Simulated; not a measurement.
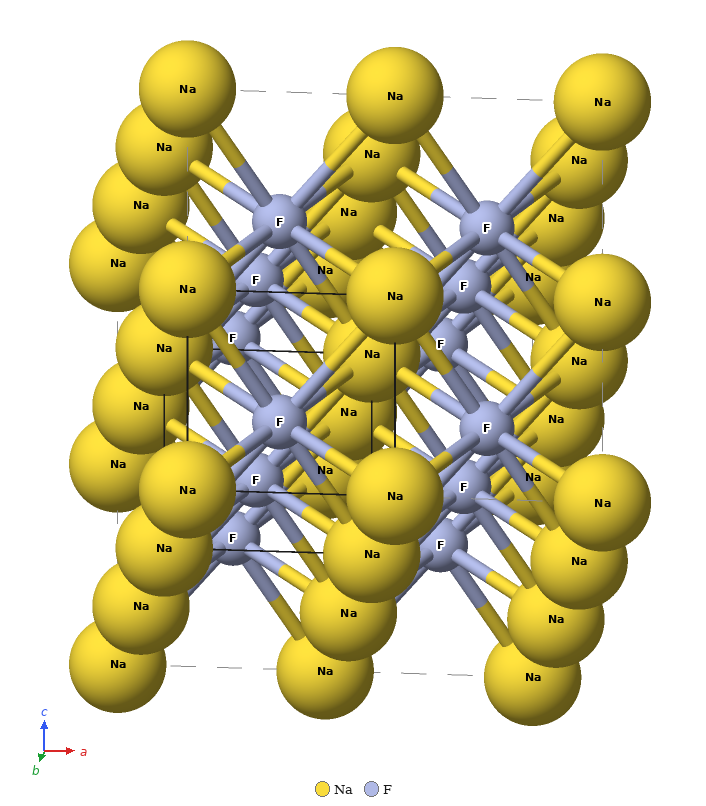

Crystal structure, ball-and-stick style, seen from a general direction. The solid frame is a single conventional unit cell within a 2×3×2 block.

NaF, space group Pm-3m (No. 221), a = 2.79 Å, b = 2.79 Å, c = 2.79 Å, α = 90.00°, β = 90.00°, γ = 90.00°.

Setup: G0W0 on HSE06, plane waves, PAW; a 420 eV plane-wave basis, a 4×4×4 sampling of the Brillouin zone, no spin polarisation.

**How large a gap does the method give, if there is one?**

An insulator with a GW gap of 11.21 eV on the k-mesh; by the Kohn–Sham levels that the GW step starts from, with a gap of 8.33 eV, indirect; the smallest direct gap is 8.69 eV.

The cell started as a structure type filled with these elements by a generator (whether the compound takes this form wasn't checked). Earlier steps of the study may have refined or changed the cell and positions. A calculation with the program used it as input.

Run time: the run behind this (2 atoms in its input) needed 12 s of wall time on 2 threads of Arm Neoverse V1, with a peak memory of 0.38 GiB. The host was shared, so the time is rough. The program was a development build.
